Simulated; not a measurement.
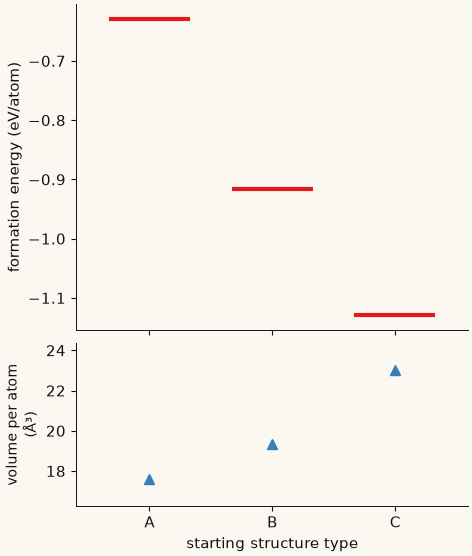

Plotted: formation energy of each starting structure type, with the volume per atom below, for YHSe. The labels are replaced by letters. In alphabetical order the cases are: EuAgBi type; LaSF type; RbAuS type.

Computed with an electronic-structure code: a formula put on the sites of a structure type, uncorrected energy per atom over the elements' standard states (H N O F Cl as gases), plane-wave PAW DFT, cell and atoms relaxed at 0 K and 0 GPa, spin start parallel or as listed, metals to 4 meV/atom. Level: PBE, no spin polarisation.

```json
{"setting": "wave cutoff", "value": "420 eV"}
```

The names give the starting types; a cell can relax into another structure.

Which letter stands for which starting structure type?

A: EuAgBi type (−0.629 eV/atom); B: RbAuS type (−0.917 eV/atom); C: LaSF type (−1.129 eV/atom).

Caveats: a crossing between the sampled k points may be missed.

Time and hardware: 3 timed runs behind this (PBE cell relaxation; inputs of 6 atoms) took 66 s to 2.3 min of wall time each, on one thread of Arm Neoverse V2. The hosts were shared, so the times are rough. The program was a development build.
